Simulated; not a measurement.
# Band-structure calculation of BaO

The run: band-structure calculation of BaO (Pm-3m, 2 atoms in the cell). Method and program: DFT, LDA, PAW with the program's default frozen-core files, scalar-relativistic, no spin polarisation.

Its volume is 0.45 times that of the source entry. It belongs to a series of runs on one base structure; here: volume scaled by 0.45, PAW files.

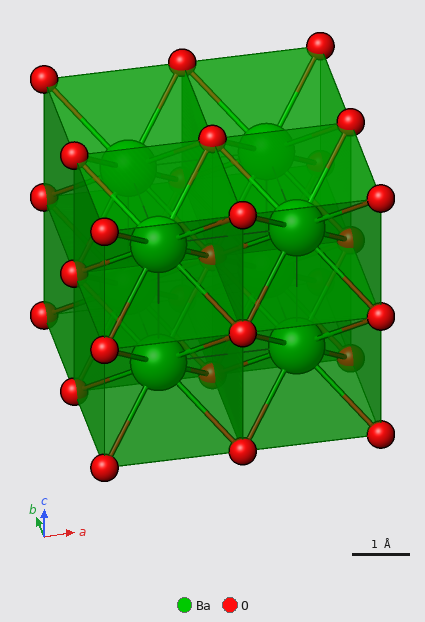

**Figure 1.** The structure as given in the input (polyhedral view of the cell of the calculation, seen at an oblique angle; polyhedra are completed across the faces of the cell).

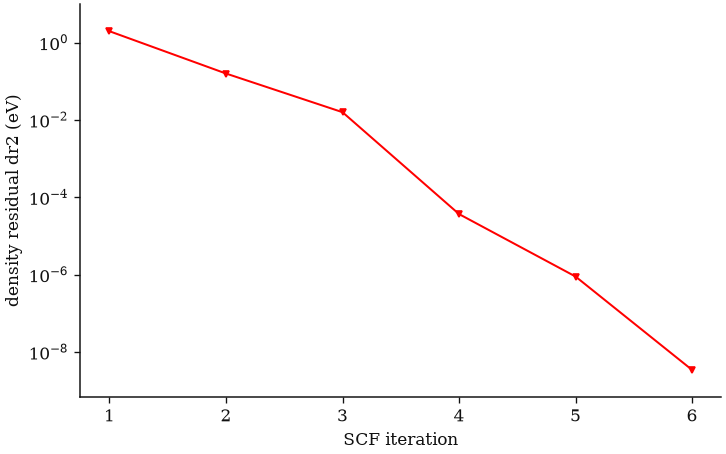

**Figure 2.** Convergence of the self-consistent field: density residual dr2 against the SCF iteration. The residual falls at every step.

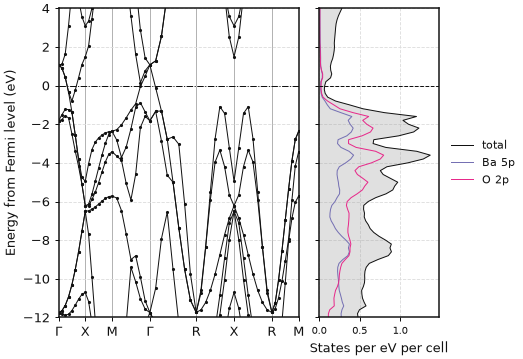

**Figure 3.** Band structure along Γ–X–M–Γ–R–X–R–M and density of states (projected on Löwdin-orthogonalised atomic shells), with energies from the Fermi level. Bands cross the Fermi level: a metal at this level of theory.

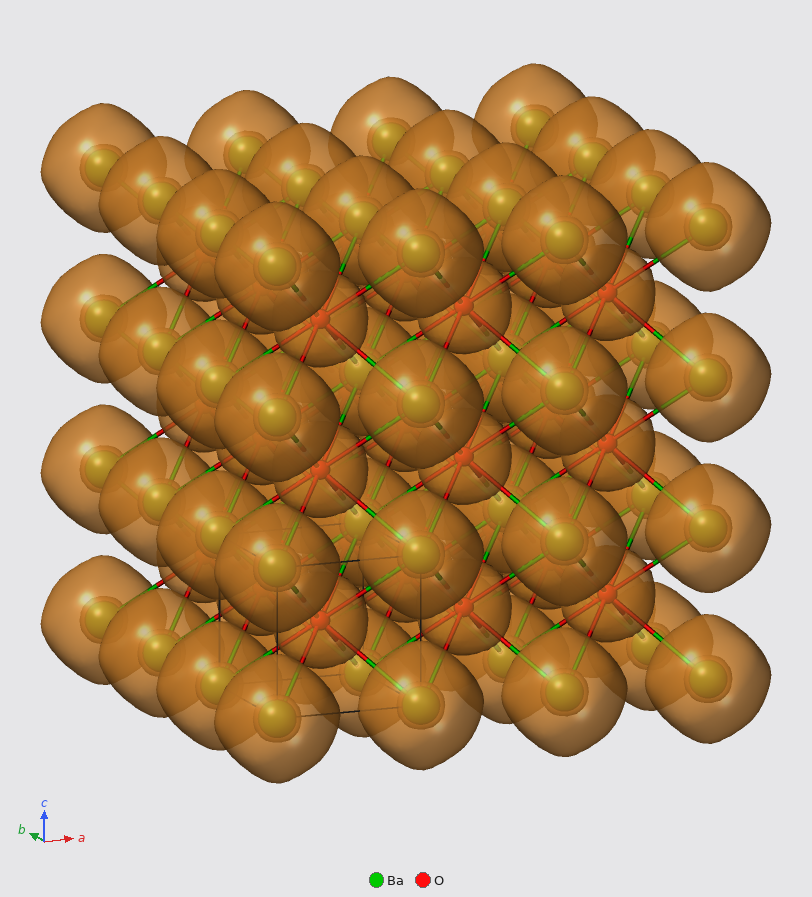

**Figure 4.** Isosurface of the valence electron density at 1 e/Å³ (orange), seen slightly off an axis. Sticks mark near contacts. The outline is the cell set on symmetry axes. At this value the density breaks into separate islands; it holds about 60 % of the electrons treated as valence (semicore included). It is pinched off along the Ba–O (2.15 Å) contacts. On the grid the lowest density along these lines, outside the cores, is 0.78 e/Å³ (Ba–O, 2.15 Å). In a PAW calculation such maps are meaningful between the atoms, not at the nuclei.

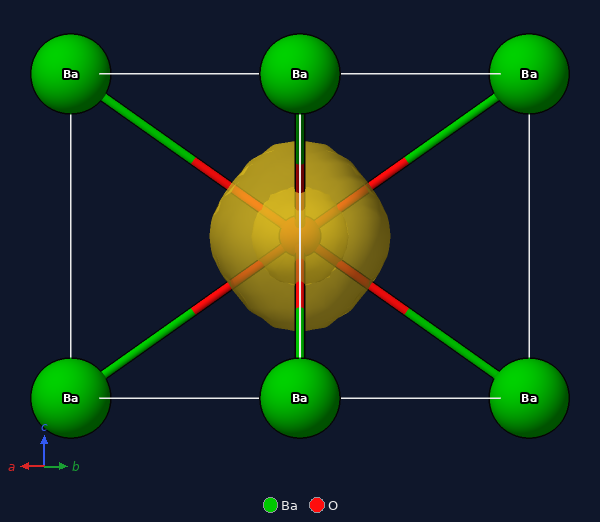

**Figure 5.** Isosurface of the ELF at 0.7 (yellow), seen along [110]. Core shells and regions of very low density are left out. Sticks mark near contacts. The outline is the cell set on symmetry axes. Along the contacts the grid gives the following. Ba–O (2.15 Å): the ELF peaks at about 0.80 in the valence shell of O, 0.6 Å from its nucleus, and drops to about 0.30 between the two atoms; no shared pair; the contact is polar.

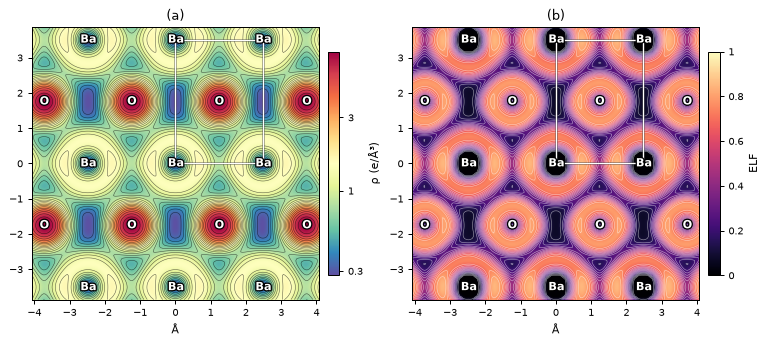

**Figure 6.** (a) valence pseudo-density; (b) electron localisation function on the (101̄) plane of the conventional cell. Atoms in the plane: Ba and O. Ba–O (2.15 Å): the density is about 0.84 e/Å³ at the midpoint; the ELF peaks at about 0.80 in the valence shell of O, 0.6 Å from its nucleus, and drops to about 0.30 between the two atoms; no shared pair; the contact is polar. Away from the nuclei the density in this plane falls to 0.29 e/Å³ at its lowest. The strong features right at Ba lie inside the PAW spheres (semicore, d or f shells) and say nothing about bonding.

The input and output of the run follow.

Input:
```yaml
crystal:
  lattice:
    - [2.4816124519, 0.0, 0.0]
    - [0.0, 2.4816124519, 0.0]
    - [0.0, 0.0, 2.4816124519]
  atoms:
    - { symbol: Ba, position: [0.0, 0.0, 0.0] }
    - { symbol: O, position: [0.5, 0.5, 0.5] }
kpoints:
  mp_grid: { grid: [10, 10, 10] }
  band_path:
    path:
      - [0.0, 0.0, 0.0]
      - [0.0, 0.5, 0.0]
      - [0.5, 0.5, 0.0]
      - [0.0, 0.0, 0.0]
      - [0.5, 0.5, 0.5]
      - [0.0, 0.5, 0.0]
      - [0.5, 0.5, 0.5]
      - [0.5, 0.5, 0.0]
    npoints: 8
scf:
  occupations: { method: fermi_dirac, width: 0.1 }
hamiltonian:
  xc: lda
  pseudopotentials: { kind: paw }
output:
  forces: true
  stress: true
  eigenvalues: true
  populations: true
  dos: { projected: true, de: 0.2, e_range: [-14, 8] }
  write_density: true
  write_potential: true
  elf: true
  volumetric_format: npy
```

Launch command:
```bash
dft run input.yaml --threads 1 --pin off --max-ram 2048MiB --backend cpu --events-out ev --progress --plain --runs-dir out
```

Log:
```
Engine: dft, aarch64-unknown-linux-gnu
Pseudopotentials: kind: paw
Pseudopotential: Ba, paw, valence charge 10, recommended cutoff 420 eV (normal), Ba.paw
Pseudopotential: O, paw, valence charge 6, recommended cutoff 420 eV (normal), O.paw
Functional definition: SPW92
  exchange = slater_x
  correlation = pw_c
Crystal: 2 atoms, lattice volume = 15.283 Å³
Basis set: ecut = 420 eV, 305 PW (Γ)
Bands: 12, of which v1, the nominal top of the filled ones, is band 8 counted from 1 (7 counted from 0)
Symmetry: 48 space group operations
Space group: Pm-3m (ITA 221), of the structure as read, at distance tolerance 2.5e-5 Å
k-points: 56 of 1000
Non-local potential: Ba, projectors of the file, l = 0: 3, l = 1: 2, l = 2: 2, l = 3: 2
Non-local potential: O, projectors of the file, l = 0: 2, l = 1: 2, l = 2: 1
PAW form: soft (Blöchl's): semilocal exchange-correlation on the pseudo side does not see the compensation charge
PAW frozen core: Ba, regenerated for the run's functional, and the local potential with it (the file was generated under x = pbe(κ = 0.804, μ = 0.2195149727645171), c = pbe(β = 0.06672455060314922))
PAW frozen core: O, regenerated for the run's functional, and the local potential with it (the file was generated under x = pbe(κ = 0.804, μ = 0.2195149727645171), c = pbe(β = 0.06672455060314922))
PAW one-centre angular grid: Ba, 194 points (default); XC on 64 Gauss nodes
PAW one-centre angular grid: O, 110 points (default); XC on 64 Gauss nodes
Initial density: superposition of atomic densities (neutral atoms: chi_scale 0, normalization atom), corrected by the library's trained network
Initial wavefunctions: pseudopotential atomic-orbital guess
Functional: x = slater, c = lda
SCF iter   1: F=—  HF=-6324.491157 eV  |F-HF|=—  |Δ(HF+E_count)|=         —  Δρ=1.12e-1  dr2=1.96e0  ethr=1.77e-3  ⟨swp⟩=8.1  Hψ=6094  notcnv=0
preconditioner: auto → none  [metal: Δε(μ)=0.064 eV  Ē_g=19.710 eV  σ=0.100 eV  W_gap=0.16  n_scr=6 (ndim 8)  ℏωp=38.0 eV  f_vac=0.000  D(μ)=0.22/eV (n_scr^D=0)  sad-step TF]
SCF iter   2: F=—  HF=-6323.976548 eV  |F-HF|=—  |Δ(HF+E_count)|=   5.15e-1  Δρ=3.75e-2  dr2=1.58e-1  ethr=1.77e-3  ⟨swp⟩=3.1  Hψ=1945  notcnv=0
SCF iter   3: F=—  HF=-6323.916209 eV  |F-HF|=—  |Δ(HF+E_count)|=   6.03e-2  Δρ=1.41e-2  dr2=1.58e-2  ethr=9.86e-4  ⟨swp⟩=3.6  Hψ=1382  notcnv=0
SCF iter   4: F=—  HF=-6323.909757 eV  |F-HF|=—  |Δ(HF+E_count)|=   6.45e-3  Δρ=1.01e-3  dr2=3.67e-5  ethr=9.85e-5  ⟨swp⟩=3.0  Hψ=1332  notcnv=0
SCF iter   5: F=—  HF=-6323.909753 eV  |F-HF|=—  |Δ(HF+E_count)|=   4.67e-6  Δρ=1.54e-4  dr2=8.90e-7  ethr=2.29e-7  ⟨swp⟩=2.5  Hψ=1125  notcnv=0
SCF iter   6: F=-6323.909753 eV  HF=-6323.909753 eV  |F-HF|=2.35e-9  |Δ(HF+E_count)|=   1.31e-8  Δρ=8.09e-6  dr2=3.43e-9  ethr=6.25e-10  ⟨swp⟩=11.7  Hψ=6275  notcnv=0
SCF 1 converged in 6 iterations: F = -6323.909753 eV  dr2 = 3.43e-9
  greatest PAW one-centre occupation: 0.963 electrons in one spin orbital (limit 2), on the Ba atom at site 0 (counted from 0), in its partial waves of l = 0
NSCF: frozen V_eff on 57 k-points
SCF converged after 6 iterations
Free energy (F): -6323.909753 eV
Harris-Foulkes:  -6323.909753 eV  (|F-HF|=2.35e-9)
Internal energy: -6323.907042 eV  (E = F + TS)
E sigma→0 (E₀):  -6323.908397 eV
Entropy (-TS):   -0.002710 eV (-1.355 meV/atom)
Fermi energy:    30.829877 eV
--- Per-component energies (eV) ---
  E_band       = 287.516198
  E_kinetic    = 409.771193
  E_local      = -63.195823  (includes V_loc(G=0)·N_el)
  E_nonlocal   = 121.921909
  E_hartree    = 79.142541
  E_xc         = -260.115365
  E_vxc        = -255.861274  (∫ρ·V_xc dr)
  E_paw        = -5213.098473  (= ΣΔE_a)
  E_vpaw       = -83.408449  (= ΣTr[D̂ρ^β])
  E_aug_tail   = 0.002680  (compensation charges beyond the density's cutoff)
  E_ewald      = -1398.715141
  E_core_change = 0.379437  (= ΣΔE_core)
  E_smearing   = -0.002710  (= −TS)
  E_closure    = -0.000000  (closes the sum)
  Σ components = -6323.909753   (vs F -6323.909753, Δ=0.00e0)
--- Forces (eV/Å), atoms counted from 1 ---
  atom   1  Ba    -0.00000000     0.00000000    -0.00000000
  atom   2  O      0.00000000    -0.00000000     0.00000000
  max |Σ_I F_I| component: 1.55e-29 eV/Å
--- Stress (GPa, compression-positive) ---
      457.246094      -0.000000       0.000000
        0.000000     457.246094       0.000000
        0.000000       0.000000     457.246094
  P = ⅓ Tr σ = 457.2461 GPa (4572.461 kbar)
--- Band table (eV; the first three rows and the last of 56) ---
  k-point 0: bands = ["-3.3629", "14.1803", "19.0820", "19.0820", "19.0820", "29.0068", "29.0068", "31.9033", "31.9033", "31.9033", "39.5327", "39.5327"]
  k-point 1: bands = ["-3.1304", "13.2772", "18.9642", "19.3163", "19.3163", "29.1730", "29.5656", "31.4978", "31.4978", "32.1242", "39.1204", "39.5283"]
  k-point 2: bands = ["-2.4390", "11.0151", "19.0283", "20.0090", "20.0090", "29.0096", "29.6667", "30.3057", "30.3057", "34.2872", "38.0110", "39.7196"]
  k-point 55: bands = ["9.0875", "10.1794", "14.9987", "14.9987", "14.9987", "19.0925", "19.0925", "19.0925", "42.0531", "42.0531", "42.0531", "42.7388"]
--- Löwdin populations: 2 sites ---
  site symbol       q [e]
     0     Ba      7.8653
     1      O      7.3090
  spilling = 0.051606 (of n_electrons = 16.000000)
```

File dos.tsv:
```
# E-E_F[eV]	g_bin_mean(E)[states/eV]	N(E)
# format = dft-dos/2
# fermi_ev = 30.829877
# fermi_mp_grid = 10 10 10
# fermi_mp_shift = 0 0 0
# tetrahedron_fermi_ev = 30.985129
# g_bin_mean(E): the states in a bin one row spacing wide, centred on E, divided by that spacing. States that the method places at a single energy (under output.dos.method: tetrahedron, those of a tetrahedron whose four corners have one energy) are counted whole in the row whose bin holds that energy (on the edge of two bins, in the lower row). The sum of g_bin_mean over a run of rows, times the row spacing, is the number of states from half a spacing under the first of them to half a spacing over the last (a plain sum, not the trapezoid rule).
-14.000000	5.014882e-1	6.464631e0
-13.800000	5.574029e-1	6.573344e0
-13.600000	4.950306e-1	6.678992e0
-13.400000	5.227240e-1	6.778887e0
-13.200000	5.009303e-1	6.883455e0
-13.000000	4.769400e-1	6.981186e0
-12.800000	4.623735e-1	7.074890e0
-12.600000	4.599596e-1	7.166703e0
-12.400000	4.837917e-1	7.259588e0
-12.200000	4.976723e-1	7.360630e0
-12.000000	4.803808e-1	7.457304e0
-11.800000	4.733868e-1	7.552724e0
-11.600000	4.976623e-1	7.648379e0
-11.400000	5.783698e-1	7.754488e0
-11.200000	5.540409e-1	7.871827e0
-11.000000	5.351515e-1	7.979667e0
-10.800000	5.277124e-1	8.085854e0
-10.600000	5.244409e-1	8.190826e0
-10.400000	5.455904e-1	8.297205e0
-10.200000	5.595303e-1	8.408269e0
-10.000000	5.630395e-1	8.520714e0
-9.800000	5.613868e-1	8.633186e0
-9.600000	5.658871e-1	8.745526e0
-9.400000	5.811627e-1	8.860137e0
-9.200000	6.186719e-1	8.978786e0
-9.000000	7.262145e-1	9.112012e0
-8.800000	8.537404e-1	9.270068e0
-8.600000	8.922189e-1	9.447971e0
-8.400000	8.741293e-1	9.624523e0
-8.200000	8.907441e-1	9.800155e0
-8.000000	8.210168e-1	9.974718e0
-7.800000	7.395766e-1	1.012985e1
-7.600000	6.739409e-1	1.027078e1
-7.400000	6.296104e-1	1.040039e1
-7.200000	6.064611e-1	1.052395e1
-7.000000	5.744526e-1	1.064240e1
-6.800000	5.563575e-1	1.075439e1
-6.600000	5.595304e-1	1.086612e1
-6.400000	5.482881e-1	1.097712e1
-6.200000	5.503357e-1	1.108623e1
-6.000000	6.055993e-1	1.120106e1
-5.800000	6.977959e-1	1.132991e1
-5.600000	8.260078e-1	1.148187e1
-5.400000	9.086383e-1	1.165762e1
-5.200000	9.324104e-1	1.184236e1
-5.000000	9.700019e-1	1.203295e1
-4.800000	8.794873e-1	1.222117e1
-4.600000	7.897060e-1	1.238631e1
-4.400000	7.551423e-1	1.253879e1
-4.200000	8.363147e-1	1.269455e1
-4.000000	1.092347e0	1.288335e1
-3.800000	1.284789e0	1.312598e1
-3.600000	1.370794e0	1.339321e1
-3.400000	1.204018e0	1.366007e1
-3.200000	8.227047e-1	1.386206e1
-3.000000	6.658627e-1	1.400467e1
-2.800000	6.743470e-1	1.413589e1
-2.600000	9.818514e-1	1.429066e1
-2.400000	1.166470e0	1.451788e1
-2.200000	1.231179e0	1.475537e1
-2.000000	1.102316e0	1.499423e1
-1.800000	1.034375e0	1.520441e1
-1.600000	1.201006e0	1.542554e1
-1.400000	8.049640e-1	1.564434e1
-1.200000	5.406401e-1	1.576178e1
-1.000000	3.763353e-1	1.586742e1
-0.800000	2.024144e-1	1.591677e1
-0.600000	1.057306e-1	1.594500e1
-0.400000	7.404077e-2	1.596228e1
-0.200000	6.402825e-2	1.597567e1
0.000000	6.867879e-2	1.598861e1
0.200000	8.279632e-2	1.600361e1
0.400000	1.408980e-1	1.602439e1
0.600000	1.555518e-1	1.605636e1
0.800000	1.426228e-1	1.608611e1
1.000000	1.390885e-1	1.611398e1
1.200000	1.492527e-1	1.614236e1
1.400000	1.670783e-1	1.617420e1
1.600000	1.776308e-1	1.620878e1
1.800000	1.853337e-1	1.624507e1
2.000000	1.894694e-1	1.628279e1
2.200000	1.870564e-1	1.632033e1
2.400000	1.910414e-1	1.635811e1
2.600000	1.953846e-1	1.639675e1
2.800000	1.996694e-1	1.643626e1
3.000000	2.035444e-1	1.647658e1
3.200000	2.094451e-1	1.651777e1
3.400000	2.207221e-1	1.656066e1
3.600000	2.371673e-1	1.660630e1
3.800000	2.586006e-1	1.665581e1
4.000000	2.806960e-1	1.670973e1
4.200000	3.053417e-1	1.676821e1
4.400000	3.326380e-1	1.683207e1
4.600000	3.601119e-1	1.690123e1
4.800000	3.968323e-1	1.697653e1
5.000000	4.522932e-1	1.706095e1
5.200000	5.311423e-1	1.715858e1
5.400000	6.444224e-1	1.727504e1
5.600000	7.882925e-1	1.741836e1
5.800000	9.018294e-1	1.758914e1
6.000000	8.253403e-1	1.776754e1
6.200000	7.204340e-1	1.791896e1
6.400000	7.385112e-1	1.806266e1
6.600000	7.923570e-1	1.821601e1
6.800000	8.356595e-1	1.837862e1
7.000000	8.999005e-1	1.855141e1
7.200000	9.952573e-1	1.873949e1
7.400000	1.111307e0	1.895261e1
7.600000	1.236023e0	1.918280e1
7.800000	1.240605e0	1.943450e1
8.000000	1.455282e0	1.969548e1
```

File populations.tsv:
```
# site	symbol	l	j	q
# orbitals = lowdin
# n_electrons = 16.000000
# spilling = 0.051606
0	Ba	0_5S	-	1.658020
0	Ba	0_6S	-	0.500695
0	Ba	1_5P	-	5.706548
1	O	0_2S	-	1.856686
1	O	1_2P	-	5.452351
```

File rho_z.tsv:
```
# z_ang	rho[e/angstrom^3]
# format = dft-planar-average/11
# lattice	2.481612452	0.000000000	0.000000000
# lattice	0.000000000	2.481612452	0.000000000
# lattice	0.000000000	0.000000000	2.481612452
# sites	2
# site	56	0.000000000	0.000000000	0.000000000
# site	8	1.240806226	1.240806226	1.240806226
0.000000	9.133100e-1
0.137867	9.132321e-1
0.275735	9.141788e-1
0.413602	9.191029e-1
0.551469	9.313318e-1
0.689337	9.708356e-1
0.827204	1.068865e0
0.965072	1.213270e0
1.102939	1.340160e0
1.240806	1.389499e0
1.378674	1.340160e0
1.516541	1.213270e0
1.654408	1.068865e0
1.792276	9.708356e-1
1.930143	9.313318e-1
2.068010	9.191029e-1
2.205878	9.141788e-1
2.343745	9.132321e-1
```

File v_z.tsv:
```
# z_ang	v_es[eV]	v_tot[eV]
# format = dft-planar-average/11
# xc	lda
# density_cutoff_ev	1680
# datasets	Ba=:simpson_from_first_knot:soft:shift=-2375417	O=:simpson_from_first_knot:soft:shift=-566719
# lattice	2.481612452	0.000000000	0.000000000
# lattice	0.000000000	2.481612452	0.000000000
# lattice	0.000000000	0.000000000	2.481612452
# sites	2
# site	56	0.000000000	0.000000000	0.000000000
# site	8	1.240806226	1.240806226	1.240806226
0.000000	8.249987e0	-8.758569e0
0.137867	8.636281e0	-8.268124e0
0.275735	9.724594e0	-6.889755e0
0.413602	1.152337e1	-4.697540e0
0.551469	1.351108e1	-2.341705e0
0.689337	1.464159e1	-9.665818e-1
0.827204	1.547230e1	-1.023923e-2
0.965072	1.622899e1	8.250941e-1
1.102939	1.659809e1	1.260335e0
1.240806	1.669890e1	1.390226e0
1.378674	1.659809e1	1.260335e0
1.516541	1.622899e1	8.250941e-1
1.654408	1.547230e1	-1.023923e-2
1.792276	1.464159e1	-9.665818e-1
1.930143	1.351108e1	-2.341705e0
2.068010	1.152337e1	-4.697540e0
2.205878	9.724594e0	-6.889755e0
2.343745	8.636281e0	-8.268124e0
```

Results in brief:

- outcome: converged
- space group (tolerance 0.01 Å): Pm-3m (221)
- electrons treated: 16
- free energy: −6323.9098 eV
- Fermi energy: 30.830 eV
- pressure: 457.25 GPa
- electronic character: metal
- largest force (length of the vector): under 0.001 eV/Å
- hardware: 1 thread of Arm Neoverse N1, 24 GiB of memory available, shared host
- wall time: 3 s
- peak memory: 0.27 GiB

The cell is under a pressure of 457 GPa at this level, so it is not at its equilibrium volume.
